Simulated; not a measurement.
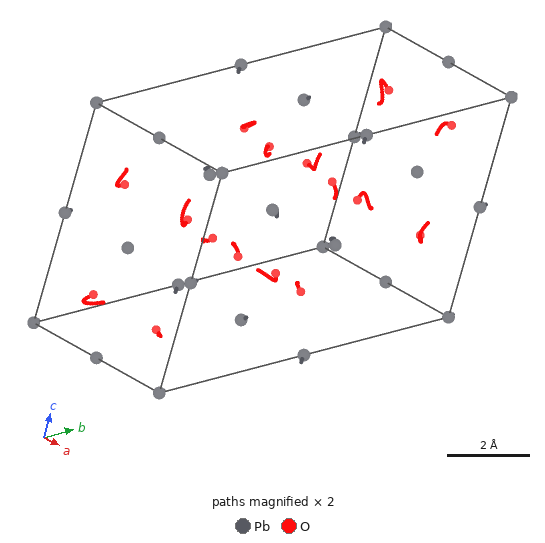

Molecular dynamics of a 24-atom cell of PbO₂ (built on the fluorite type), 60 fs long. Dots mark each atom's position at evenly spaced times, in the colour of its element; spheres stand at the starting positions. The excursions are magnified 2 times. Seen slightly off an axis in the reduced simulation cell.

Computed with an electronic-structure code, DFT, PBEsol, plane waves, PAW. Run with plane-wave cutoff 420 eV; k-point mesh 2 × 2 × 2; Fermi-Dirac smearing 0.039 eV; Nosé-Hoover thermostat (NVT); set temperature 450 K; time step 3 fs.

**What do the traces tell about the motion?**

Root-mean-square distances from the starting positions over the second half, with the common drift of all atoms taken out: O 0.17 Å, Pb 0.08 Å. The run lasts only 60 fs, too short to tell vibration from diffusion.

Limits of the set-up: the k-point mesh may be coarse for a cell with partly filled bands.

The run took 2.7 min on 4 threads of Arm Neoverse N1, with other jobs on the host, peak memory 1.3 GiB.
